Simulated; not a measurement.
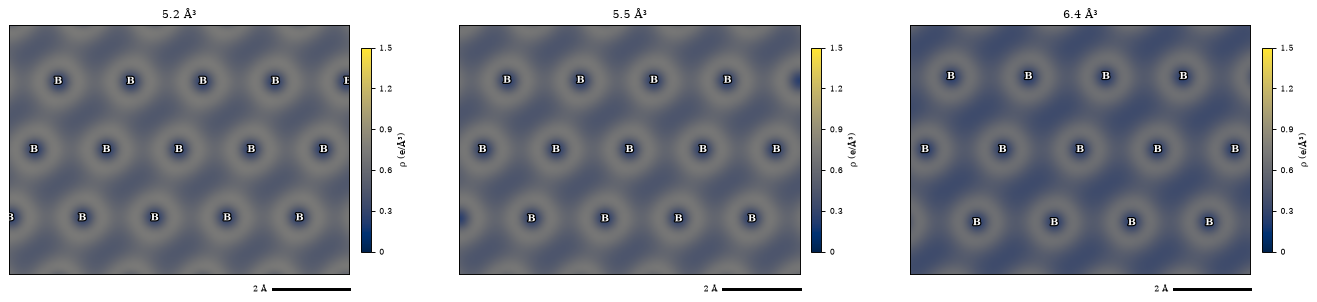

B. The valence electron density of cells scaled evenly to different volumes (given per atom above each panel), on the (101̄) plane of each (indices in the axes of the cell below), at one length scale and on one colour scale.

A generated structure, not necessarily the stable one; computed without spin polarisation.

Computed with an electronic-structure code, DFT, LDA (PW92), plane waves (420 eV) with PAW, scalar-relativistic.

The largest cell:

```
B
1.0
    -1.18448    1.18448    1.18448
     1.18448   -1.18448    1.18448
     1.18448    1.18448   -1.18448
B
1
Direct
  0.00000 0.00000 0.00000
```

| volume (Å³/atom) | B–B contact in the plane (Å) | ρ at its midpoint (e/Å³) | pressure (GPa) | 
| --- | --- | --- | --- |
| 5.22 | 1.893 | 0.606 | 41.3 | 
| 5.46 | 1.921 | 0.578 | 24.8 | 
| 6.17 | 2.002 | ? | ? | 
| 6.41 | 2.027 | 0.485 | −16.4 | 
| 6.65 | 2.052 | 0.466 | −22.2 | 

### What values belong in the row with question marks?

Over the known rows ln ρ falls by 1.65 per Å of B–B distance (a least-squares line), which gives 0.506 e/Å³ at 2.002 Å; the calculation gives 0.506 e/Å³. For the pressure, a straight line in volume between the neighbouring rows gives −6.0 GPa; the calculation gives −9.1, lower because pressure rises ever faster on compression.

Timing: 5 timed runs behind this took 0.47 to 0.53 s of wall time each (median 0.5 s), on 2 threads of Intel Xeon 6975P-C (Granite Rapids). Launch command: `dft run input.yaml --threads 2 --pin off --max-ram 5120MiB --backend cpu --events-out ev --progress --plain --runs-dir out`. The hosts were shared, and the program was a development build.
